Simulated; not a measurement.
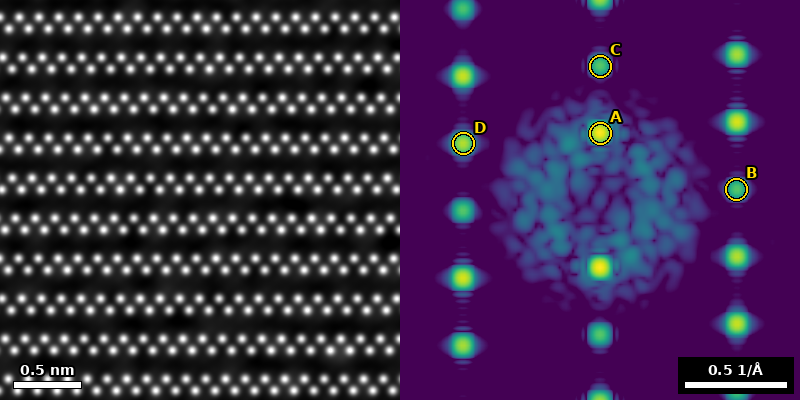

Dark-field STEM-like image of a crystal. The image is simulated as a sum over atoms of Z^1.7, blurred by a 0.56 Å probe (no channelling). The probe carries 25 % of its weight in a tail 2.5 times as wide. The speckle of an amorphous layer was added.

The right panel is the modulus of the image's Fourier transform on a logarithmic scale.

### Which lattice spacings do the marked spots stand for, and what angle do A and B enclose?

A: 3.0 Å, B: 1.5 Å, C: 1.5 Å, D: 1.4 Å; A and B enclose about 85°.

The crystal is HfN (Cmcm, No. 63) along [111]; the spots are (-1 1 0), (0 2 -2), (-2 2 0) and (-1 -1 2). Model: coordinates from a relaxation at fixed volume with DFT PBEsol, scalar-relativistic, plane waves, PAW; the starting structure was generated, so it need not be a known form of this composition.

Time and hardware: the PBEsol fixed-volume relaxation behind this (4 atoms in its input) needed 54 s (wall time) on 4 threads (processor not recorded). The program was a development build.
